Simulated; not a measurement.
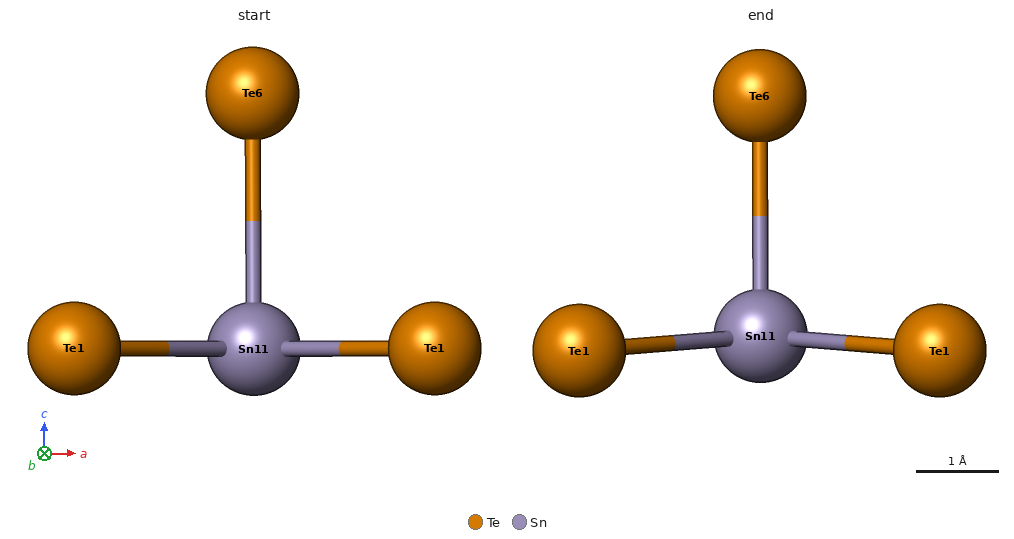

The structure of a slab of composition Te₁₀Sn₁₀ before (left) and after (right) a relaxation, at one scale.

Style: ball-and-stick. Shown: the atoms within 4.2 Å of the atom that moves most (axes of the 1 × 2 repeat of the cell, outlined in the plane, without the vacuum (origin shifted)), along the b axis.

Level of theory: DFT, PBEsol, PAW, plane waves.

Input file:
```yaml
crystal:
  lattice:
    - [3.142250, 3.142250, 0.000000]
    - [-3.142250, 3.142250, 0.000000]
    - [0.000000, 0.000000, 41.280245]
  atoms:
    - { symbol: Te, position: [0.504827, 0.495118, 0.157721] }
    - { symbol: Te, position: [0.495933, 0.494876, 0.310548] }
    - { symbol: Te, position: [0.500679, 0.505008, 0.462055] }
    - { symbol: Te, position: [0.503042, 0.494104, 0.614720] }
    - { symbol: Te, position: [0.501450, 0.498551, 0.765725] }
    - { symbol: Te, position: [0.999505, 0.001450, 0.233864] }
    - { symbol: Te, position: [0.993194, 0.010206, 0.385489] }
    - { symbol: Te, position: [0.999143, 0.998694, 0.538641] }
    - { symbol: Te, position: [0.002781, 0.999345, 0.690576] }
    - { symbol: Te, position: [0.003815, 0.003235, 0.843391] }
    - { symbol: Sn, position: [0.003111, 0.996899, 0.157625] }
    - { symbol: Sn, position: [0.003590, 0.997771, 0.310232] }
    - { symbol: Sn, position: [0.999507, 0.007052, 0.461479] }
    - { symbol: Sn, position: [0.001137, 0.004842, 0.614430] }
    - { symbol: Sn, position: [0.998840, 0.000773, 0.766710] }
    - { symbol: Sn, position: [0.504153, 0.504646, 0.233580] }
    - { symbol: Sn, position: [0.500072, 0.501184, 0.385843] }
    - { symbol: Sn, position: [0.499064, 0.502169, 0.536749] }
    - { symbol: Sn, position: [0.505760, 0.497808, 0.690765] }
    - { symbol: Sn, position: [0.502207, 0.498813, 0.842450] }
kpoints:
  mp_grid: { grid: [6, 6, 1] }
hamiltonian:
  xc: pbesol
scf:
  occupations: { method: fermi_dirac, width: 0.01 }
relax:
  f_tol: 0.03
  max_steps: 80
  escape_saddle: false
  adjacent_minimum: "off"
output:
  forces: true
  eigenvalues: true
  populations: true
```

Run as
```bash
dft run in.yaml --threads 8 --pin off --max-ram 118750MiB --runs-dir r --events-out ev --progress --plain --backend cuda --devices 0, --max-vram 170GiB
```

> What changed between the two?

Sn11 moves most relative to the structure's centre: 0.16 Å at 8° to the normal (+c side). By element the largest moves are Sn 0.16 Å, Te 0.06 Å. The cell doesn't change. Some distances before and after: Te6–Sn11 3.147 → 2.959 Å, Te1–Sn11 3.142 → 3.164 Å, Te1–Sn11 (another image) 3.131 → 3.150 Å, Te1–Sn11 (another image) 3.142 → 3.131 Å. Bond angles that change, for instance: Te1–Sn11–Te1 179.6° → 173.4°, Te1–Sn11–Te6 89.5° → 93.3°, Te1–Sn11–Te6 89.9° → 93.6°. After 3 geometry steps the energy has fallen by 0.175 eV per cell of the calculation. Largest force component: 0.46 eV/Å at the start, 0.0073 eV/Å at the end.

Time and hardware: the PBEsol relaxation behind this (20 atoms in its input) took 7.1 s of wall time on one NVIDIA GB200 GPU, with 8 threads of Arm Neoverse V2. The host was shared with other jobs. The program was a development build.
